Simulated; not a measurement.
**Wannier-function calculation, with input and output: MgTe**

System: MgTe (P6₃mc, 4 atoms in the cell).
Method: maximally localised Wannier functions of PBE bands, plane waves, PAW, no spin polarisation.

The structure was built on a prototype by a generator. The geometry comes from this level: r2SCAN. It belongs to a series of runs on one base structure; here: cation s and anion p, disentangled. Figures and captions count atoms from 1; the log counts them from 0 in places.

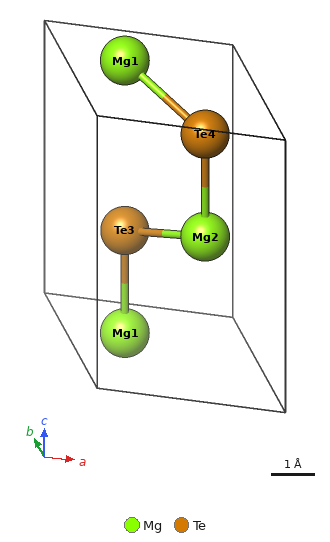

Figure 1. The structure (ball-and-stick view of the cell of the calculation, seen at an oblique angle; atoms are numbered from 1 in the order of the input). An atom can appear more than once, as a periodic image.

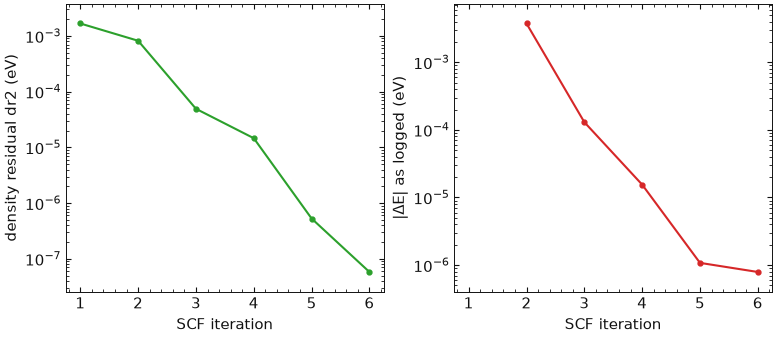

Figure 2. Convergence of the self-consistent field: density residual dr2 and size of the energy change against the SCF iteration. The residual falls at every step.

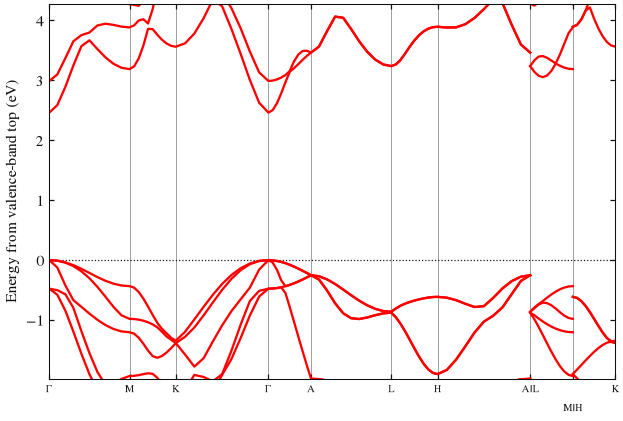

Figure 3. Band structure along Γ–M–K–Γ–A–L–H–A|L–M|H–K, with energies from the valence-band top. There is a gap of 2.46 eV on this path, direct, at Γ.

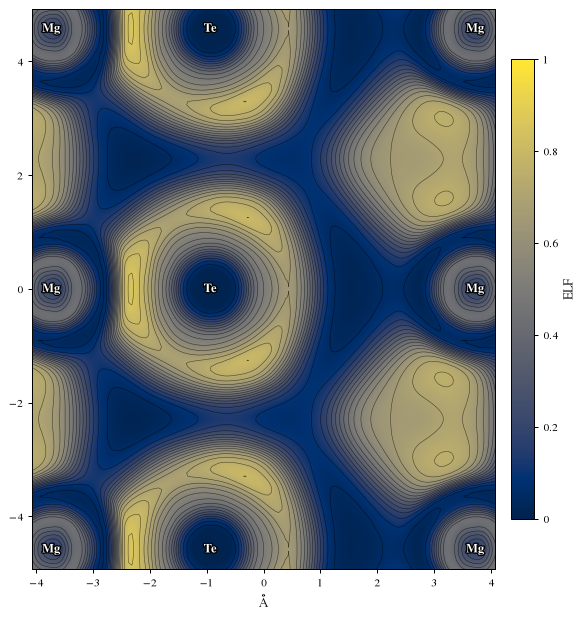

Figure 4. ELF on the (11̄0) plane of the conventional cell. The section cuts through Mg and Te sites. Mg–Te (2.80 Å): the ELF is about 0.85 at the midpoint. The fields are those of the smooth PAW valence density.

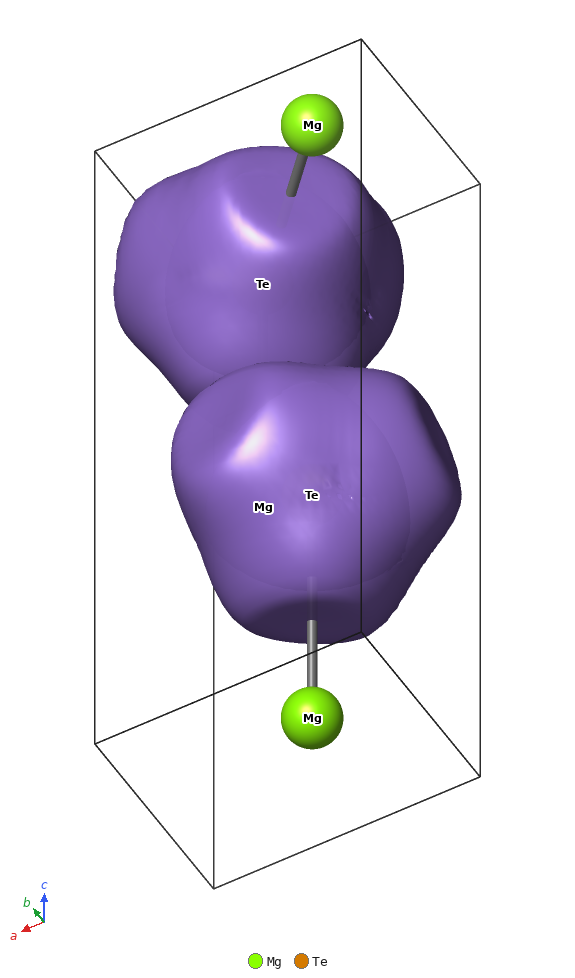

Figure 5. Isosurface of the electron localisation function at 0.65 (purple), seen at an oblique angle. Core shells and regions of very low density are left out. Sticks mark near contacts. The outline is the cell set on symmetry axes. Values along the shortest contacts: Mg–Te (2.80 Å): the ELF is about 0.85 at the midpoint.

The input that produced these results follows, with the program's output.

**Input file**
```yaml
crystal:
  lattice:
    - [4.5776356408, 0.0, 0.0]
    - [-2.2888178204, 3.9643487542, 0.0]
    - [0.0, 0.0, 7.4550892847]
  atoms:
    - { symbol: Mg, position: [0.3333333333, 0.6666666667, -0.0006080512] }
    - { symbol: Mg, position: [0.6666666667, 0.3333333333, 0.4993919488] }
    - { symbol: Te, position: [0.3333333333, 0.6666666667, 0.3756080512] }
    - { symbol: Te, position: [0.6666666667, 0.3333333333, 0.8756080512] }
kpoints:
  mp_grid: { grid: [6, 6, 4] }
  band_path:
    path:
      - [[0.0, 0.0, 0.0], [0.5, 1.102277130231e-17, -1.175660367467e-35], [0.3333333333333, 0.3333333333333, -2.351320734934e-35], [0.0, 0.0, 0.0], [0.0, -1.587218646573e-52, 0.5], [0.5, 1.102277130231e-17, 0.5], [0.3333333333333, 0.3333333333333, 0.5], [0.0, -1.587218646573e-52, 0.5]]
      - [[0.5, 1.102277130231e-17, 0.5], [0.5, 1.102277130231e-17, -1.175660367467e-35]]
      - [[0.3333333333333, 0.3333333333333, 0.5], [0.3333333333333, 0.3333333333333, -2.351320734934e-35]]
    npoints: 10
hamiltonian:
  xc: pbe
scf:
  occupations: { method: fixed }
  n_extra_bands: 8
output:
  forces: false
  stress: false
  eigenvalues: true
  wannier:
    kmesh: [6, 6, 2]
    projections: [{ species: Mg, l: s, shell: 3 }, { species: Te, l: p, shell: 5 }]
    minimise: true
    write_hr: true
    conv_tol: 1.0e-08
    max_iter: 3000
    disentanglement: { window: [-5.7, 18.77], frozen_window: [-2.7, 7.57] }
  write_density: true
  write_potential: true
  elf: true
  volumetric_format: npy
```

**File wannier.win**
```
! dft wannier90 interface
! projections by site (counted from 0) and shell: 0 3S, 1 3S, 2 5P, 3 5P
! states of the run's bands (counted from 1): 1-48
num_bands = 48
num_wann  = 8
num_iter  = 2000
conv_tol = 1e-8
conv_window = 5
dis_win_min = -5.7
dis_win_max = 18.77
dis_froz_min = -2.7
dis_froz_max = 7.57
dis_num_iter = 10000
guiding_centres = true
shell_list = 2 1
write_hr = true

begin unit_cell_cart
Ang
        4.577635640798928                      0.0                      0.0
       -2.288817820399464       3.9643487542009286                      0.0
                      0.0                      0.0             7.4550892847
end unit_cell_cart

begin atoms_frac
Mg        0.3333333333333333       0.6666666666666666            -0.0006080512
Mg        0.6666666666666666       0.3333333333333333             0.4993919488
Te        0.3333333333333333       0.6666666666666666             0.3756080512
Te        0.6666666666666666       0.3333333333333333             0.8756080512
end atoms_frac

mp_grid = 6 6 2
```

Launched with:
```bash
dft run input.yaml --threads 4 --pin off --max-ram 3686MiB --backend cpu --events-out ev --progress --plain --runs-dir out
```

**Log**
```
scf.n_extra_bands = 8 over 26 filled bands (N_el = 52.0): the run solves 34 bands
Engine: dft, aarch64-unknown-linux-gnu
Pseudopotentials: kind: paw
Pseudopotential: Mg, paw, valence charge 10, recommended cutoff 420 eV (normal), Mg.paw
Pseudopotential: Te, paw, valence charge 16, recommended cutoff 420 eV (normal), Te.paw
Functional definition: PBE
  parameter kappa = 0.804
  parameter beta = 0.06672455060314922
  exchange = pbe_x(kappa = kappa, mu = beta*pi^2/3)
  correlation = pbe_c(beta = beta)
Crystal: 4 atoms, lattice volume = 135.290 Å³
Basis set: ecut = 420 eV, 2647 PW (Γ)
Bands: 34, of which v1, the nominal top of the filled ones, is band 26 counted from 1 (25 counted from 0)
Symmetry: 12 space group operations
Space group: P63mc (ITA 186), of the structure as read, at distance tolerance 5.1e-5 Å
k-points: 21 of 144 (time reversal used)
Non-local potential: Mg, projectors of the file, l = 0: 3, l = 1: 2, l = 2: 1
Non-local potential: Te, projectors of the file, l = 0: 2, l = 1: 2, l = 2: 2, l = 3: 2
PAW form: soft (Blöchl's): semilocal exchange-correlation on the pseudo side does not see the compensation charge
PAW one-centre angular grid: Mg, 110 points (default); XC on 64 Gauss nodes
PAW one-centre angular grid: Te, 590 points (default); XC on 64 Gauss nodes
Initial density: superposition of atomic densities (neutral atoms: chi_scale 0, normalization atom), corrected by the library's trained network
Initial wavefunctions: pseudopotential atomic-orbital guess
Functional: x = pbe(κ = 0.804, μ = 0.2195149727645171), c = pbe(β = 0.06672455060314922)
SCF iter   1: F=—  HF=-17811.048373 eV  |F-HF|=—  |Δ(HF+E_count)|=         —  Δρ=8.13e-4  dr2=1.67e-3  ethr=1.77e-3  ⟨swp⟩=5.0  Hψ=2642  notcnv=0  defer=122
preconditioner: auto → Resta (q_TF=auto, 2.326 Å⁻¹)  ε∞=3.0  [insulator: Δε(μ)=2.450 eV  Ē_g=9.122 eV  n_scr=34 (ndim 8)  ℏωp=12.8 eV  f_vac=0.110  ε∞_Penn≈3.0]
SCF iter   2: F=—  HF=-17811.044628 eV  |F-HF|=—  |Δ(HF+E_count)|=   3.74e-3  Δρ=5.35e-4  dr2=8.18e-4  ethr=3.22e-6  ⟨swp⟩=3.0  Hψ=1534  notcnv=0  defer=124
SCF iter   3: F=—  HF=-17811.044498 eV  |F-HF|=—  |Δ(HF+E_count)|=   1.30e-4  Δρ=2.01e-4  dr2=4.92e-5  ethr=1.57e-6  ⟨swp⟩=3.1  Hψ=1219  notcnv=0  defer=124
SCF iter   4: F=—  HF=-17811.044482 eV  |F-HF|=—  |Δ(HF+E_count)|=   1.55e-5  Δρ=1.03e-4  dr2=1.46e-5  ethr=9.46e-8  ⟨swp⟩=2.3  Hψ=1144  notcnv=0  defer=113
SCF iter   5: F=—  HF=-17811.044481 eV  |F-HF|=—  |Δ(HF+E_count)|=   1.08e-6  Δρ=1.54e-5  dr2=5.29e-7  ethr=2.81e-8  ⟨swp⟩=2.0  Hψ=1206  notcnv=0  defer=121
SCF iter   6: F=-17811.044482 eV  HF=-17811.044482 eV  |F-HF|=4.48e-8  |Δ(HF+E_count)|=   7.92e-7  Δρ=6.88e-6  dr2=5.81e-8  ethr=1.92e-10  ⟨swp⟩=10.9  Hψ=3812  notcnv=0
SCF 1 converged in 6 iterations: F = -17811.044482 eV  dr2 = 5.81e-8
  greatest PAW one-centre occupation: 1.000 electrons in one spin orbital (limit 2), on the Mg atom at site 1 (counted from 0), in its partial waves of l = 0
NSCF: frozen V_eff on 93 k-points
NSCF: frozen V_eff on 17 k-points
the Wannier pass solved 17 of the 72 points of its mesh, and has the states at the others by symmetry: states obtained by the crystal's operations at points that were solved too leave a residual of 4.62e-13 eV (read by the count's bands and the next), within 6.67e-6 eV
NSCF: frozen V_eff on 17 k-points
the Wannier pass solved 17 of the 72 points of its mesh, and has the states at the others by symmetry: states obtained by the crystal's operations at points that were solved too leave a residual of 4.22e-13 eV (read by the count's bands and the next), within 6.67e-6 eV
NSCF: frozen V_eff on 17 k-points
the Wannier pass solved 17 of the 72 points of its mesh, and has the states at the others by symmetry: states obtained by the crystal's operations at points that were solved too leave a residual of 3.64e-13 eV (read by the count's bands and the next), within 6.67e-6 eV
SCF converged after 6 iterations
Free energy (F): -17811.044482 eV
Harris-Foulkes:  -17811.044482 eV  (|F-HF|=4.48e-8)
Internal energy: -17811.044482 eV  (E = F + TS)
E sigma→0 (E₀):  -17811.044482 eV
Fermi energy:    4.304930 eV
--- Per-component energies (eV) ---
  E_band       = -1337.244625
  E_kinetic    = 512.672269
  E_local      = -6637.307250  (includes V_loc(G=0)·N_el)
  E_nonlocal   = -428.226237
  E_hartree    = 3159.179873
  E_xc         = -306.451619
  E_vxc        = -282.985514  (∫ρ·V_xc dr)
  E_paw        = -9911.607853  (= ΣΔE_a)
  E_vpaw       = -819.778675  (= ΣTr[D̂ρ^β])
  E_aug_tail   = -0.000355  (compensation charges beyond the density's cutoff)
  E_ewald      = -4199.303310
  E_smearing   = -0.000000  (= −TS)
  E_closure    = 0.000000  (closes the sum)
  Σ components = -17811.044482   (vs F -17811.044482, Δ=0.00e0)
--- Band table (eV; the first three rows and the last of 21) ---
  k-point 0: bands = ["-70.8066", "-70.8066", "-37.5616", "-37.5615", "-37.5607", "-37.5607", "-37.5607", "-37.5607", "-30.7825", "-30.7823", "-30.7817", "-30.7817", "-30.7816", "-30.7816", "-30.7741", "-30.7741", "-30.7738", "-30.7738", "-5.8983", "-5.3023", "1.0880", "3.8262", "3.8262", "4.3020", "4.3020", "4.3049", "6.7666", "7.2951", "9.6049", "9.6049", "9.9641", "10.5707", "10.5707", "11.5751"]
  k-point 1: bands = ["-70.8066", "-70.8066", "-37.5616", "-37.5615", "-37.5607", "-37.5607", "-37.5607", "-37.5607", "-30.7825", "-30.7823", "-30.7817", "-30.7817", "-30.7816", "-30.7816", "-30.7741", "-30.7741", "-30.7738", "-30.7738", "-5.8225", "-5.4037", "1.4233", "3.5190", "3.8898", "3.8898", "4.2255", "4.2255", "7.4466", "7.4614", "9.6387", "9.6387", "9.7268", "10.2858", "10.2858", "11.6225"]
  k-point 2: bands = ["-70.8066", "-70.8066", "-37.5616", "-37.5616", "-37.5607", "-37.5607", "-37.5607", "-37.5607", "-30.7824", "-30.7824", "-30.7817", "-30.7817", "-30.7817", "-30.7817", "-30.7739", "-30.7739", "-30.7739", "-30.7739", "-5.6256", "-5.6256", "2.3219", "2.3219", "4.0512", "4.0512", "4.0512", "4.0512", "7.7685", "7.7685", "9.8597", "9.8597", "9.8597", "9.8597", "10.2790", "10.2790"]
  k-point 20: bands = ["-70.8066", "-70.8066", "-37.5615", "-37.5615", "-37.5608", "-37.5608", "-37.5608", "-37.5608", "-30.7823", "-30.7823", "-30.7816", "-30.7816", "-30.7816", "-30.7816", "-30.7739", "-30.7739", "-30.7739", "-30.7739", "-5.1581", "-5.1581", "1.3811", "1.3811", "2.3998", "2.3998", "3.6899", "3.6899", "8.2002", "8.2002", "9.4587", "9.4587", "10.8856", "10.8856", "11.7009", "11.7009"]
Wannier search: line search 1 of at most 3000: gauge-dependent spread (as the search counts it) 1.4915654 Å², largest recent change 1.0e0 Å² and fall left 2.0e-2 Å² against conv_tol 1.0e-8 Å², 0 stops escaped
WARN: [file] by an estimate from the overlaps, the levels of the selected subspace lie 0.024 eV from the frozen bands on average, midway between mesh points. Up to 0.02 eV counts as a good interpolation. More projections, another frozen window or a finer output.wannier.kmesh can bring them closer
```

**File rho_z.tsv**
```
# z_ang	rho[e/angstrom^3]
# format = dft-planar-average/11
# lattice	4.577635641	0.000000000	0.000000000
# lattice	-2.288817820	3.964348754	0.000000000
# lattice	0.000000000	0.000000000	7.455089285
# sites	4
# site	12	0.000000000	2.642899169	-0.004533076
# site	12	2.288817820	1.321449585	3.723011566
# site	52	0.000000000	2.642899169	2.800191558
# site	52	2.288817820	1.321449585	6.527736200
0.000000	8.471744e-1
0.149102	6.957646e-1
0.298204	4.240574e-1
0.447305	1.992176e-1
0.596407	9.034042e-2
0.745509	5.642219e-2
0.894611	4.712296e-2
1.043712	4.559356e-2
1.192814	4.890362e-2
1.341916	5.623839e-2
1.491018	6.803591e-2
1.640120	8.497813e-2
1.789221	1.082846e-1
1.938323	1.391184e-1
2.087425	1.906892e-1
2.236527	2.953072e-1
2.385629	4.660545e-1
2.534730	6.652764e-1
2.683832	8.199884e-1
2.832934	8.652631e-1
2.982036	7.861604e-1
3.131137	6.415387e-1
3.280239	5.557736e-1
3.429341	6.250538e-1
3.578443	7.866254e-1
3.727545	8.471744e-1
3.876646	6.957646e-1
4.025748	4.240574e-1
4.174850	1.992176e-1
4.323952	9.034042e-2
4.473054	5.642219e-2
4.622155	4.712296e-2
4.771257	4.559356e-2
4.920359	4.890362e-2
5.069461	5.623839e-2
5.218562	6.803591e-2
5.367664	8.497813e-2
5.516766	1.082846e-1
5.665868	1.391184e-1
5.814970	1.906892e-1
5.964071	2.953072e-1
6.113173	4.660545e-1
6.262275	6.652764e-1
6.411377	8.199884e-1
6.560479	8.652631e-1
6.709580	7.861604e-1
6.858682	6.415387e-1
7.007784	5.557736e-1
7.156886	6.250538e-1
7.305987	7.866254e-1
```

**File v_z.tsv**
```
# z_ang	v_es[eV]	v_tot[eV]
# format = dft-planar-average/11
# xc	pbe
# density_cutoff_ev	1680
# datasets	Mg=:simpson_from_first_knot:soft	Te=:simpson_from_first_knot:soft
# lattice	4.577635641	0.000000000	0.000000000
# lattice	-2.288817820	3.964348754	0.000000000
# lattice	0.000000000	0.000000000	7.455089285
# sites	4
# site	12	0.000000000	2.642899169	-0.004533076
# site	12	2.288817820	1.321449585	3.723011566
# site	52	0.000000000	2.642899169	2.800191558
# site	52	2.288817820	1.321449585	6.527736200
0.000000	-9.386388e-1	-9.839051e0
0.149102	4.276657e-1	-7.905787e0
0.298204	2.079790e0	-5.605592e0
0.447305	3.802732e0	-3.166072e0
0.596407	5.315469e0	-9.743158e-1
0.745509	6.426845e0	6.697341e-1
0.894611	7.194260e0	1.678251e0
1.043712	7.760690e0	2.344446e0
1.192814	8.153330e0	2.737182e0
1.341916	8.348056e0	2.744109e0
1.491018	8.312781e0	2.442363e0
1.640120	7.997257e0	1.781474e0
1.789221	7.239578e0	5.943193e-1
1.938323	6.110290e0	-1.058979e0
2.087425	5.140398e0	-2.593372e0
2.236527	4.750826e0	-3.598400e0
2.385629	4.985131e0	-3.939425e0
2.534730	5.547165e0	-3.843384e0
2.683832	5.922966e0	-3.764699e0
2.832934	5.636786e0	-4.241904e0
2.982036	4.501011e0	-5.484299e0
3.131137	2.666688e0	-7.352549e0
3.280239	6.198123e-1	-9.313443e0
3.429341	-9.700381e-1	-1.066619e1
3.578443	-1.535971e0	-1.087977e1
3.727545	-9.386388e-1	-9.839051e0
3.876646	4.276657e-1	-7.905787e0
4.025748	2.079790e0	-5.605592e0
4.174850	3.802732e0	-3.166072e0
4.323952	5.315469e0	-9.743158e-1
4.473054	6.426845e0	6.697341e-1
4.622155	7.194260e0	1.678251e0
4.771257	7.760690e0	2.344446e0
4.920359	8.153330e0	2.737182e0
5.069461	8.348056e0	2.744109e0
5.218562	8.312781e0	2.442363e0
5.367664	7.997257e0	1.781474e0
5.516766	7.239578e0	5.943193e-1
5.665868	6.110290e0	-1.058979e0
5.814970	5.140398e0	-2.593372e0
5.964071	4.750826e0	-3.598400e0
6.113173	4.985131e0	-3.939425e0
6.262275	5.547165e0	-3.843384e0
6.411377	5.922966e0	-3.764699e0
6.560479	5.636786e0	-4.241904e0
6.709580	4.501011e0	-5.484299e0
6.858682	2.666688e0	-7.352549e0
7.007784	6.198123e-1	-9.313443e0
7.156886	-9.700381e-1	-1.066619e1
7.305987	-1.535971e0	-1.087977e1
```

**File wannier.spreads.toml**
```
omega_i_ang2 = 24.417537690256694
omega_d_ang2 = 0.141628100252039
omega_od_ang2 = 1.302657412010833
omega_total_ang2 = 25.861823202519567
least_projectability = 0.3546579543329937
b_vectors_match_mmn = true
n_iter = 28
converged = true
rejected_fitted_steps = 0
dis_converged = true
dis_n_iter = 685
dis_n_moved = 0
dis_level_miss = 0.023617649526699327

[[wannier]]
r = [2.288817820402857, 1.3214495840255764, 6.37596986693567]
spread = 2.7609157596738214

[[wannier]]
r = [0.00000000000017485293640303202, 2.642899171156382, 2.6484252254299228]
spread = 2.7609157609430657

[[wannier]]
r = [2.288817820419862, 1.3214495888636566, 6.570883027492036]
spread = 2.9443597831920343

[[wannier]]
r = [2.288817820405999, 1.3214495818340501, 6.570883027438669]
spread = 2.9443597837888404

[[wannier]]
r = [0.0000000000074852159724508, 2.6428991571047704, 2.843338384835536]
spread = 2.944359791460295

[[wannier]]
r = [0.00000000000868625043994911, 2.6428991799833508, 2.8433383848114606]
spread = 2.9443597915905038

[[wannier]]
r = [2.2888178203950744, 1.3214495847651497, 3.092636930404159]
spread = 4.281276259232346

[[wannier]]
r = [0.00000000004223775871718967, 2.642899169418047, -0.6349077114470747]
spread = 4.281276272638198

[[curvature_check]]
after_line_search = 10
omega_tilde_before_ang2 = 1.4533141167985744
krylov_steps = 33
lowest_ritz_value_ang2 = -0.018110809448085234
residual_ang2 = 4.75845617498632e-18
settled = true
first_negative_step = 3
curvature_along_ang2 = -0.01810899002034969
angle_rad = 0.7596354314819903
omega_tilde_after_ang2 = 1.4489597237402705
outcome = "escaped"

[[curvature_check]]
after_line_search = 28
omega_tilde_before_ang2 = 1.444285512262872
krylov_steps = 21
lowest_ritz_value_ang2 = 0.017978691898452356
residual_ang2 = 1.6272534557288418e-10
settled = true
outcome = "no-negative-curvature"
```

**Results in brief**

```tsv
quantity	value
outcome	converged
space group (tolerance 0.01 Å)	P6₃mc (186)
electrons treated	52
free energy	−17811.0445 eV
total spread of the Wannier functions	25.862 Å²
Fermi energy	4.305 eV
gap on the k-point mesh	2.46 eV
hardware	4 threads of Arm Neoverse V1, 24 GiB of memory available, shared host
wall time	17 s (CPU time 62 s)
peak memory	0.53 GiB
```

**Notes**

Spin-orbit coupling is left out, which matters for Te.
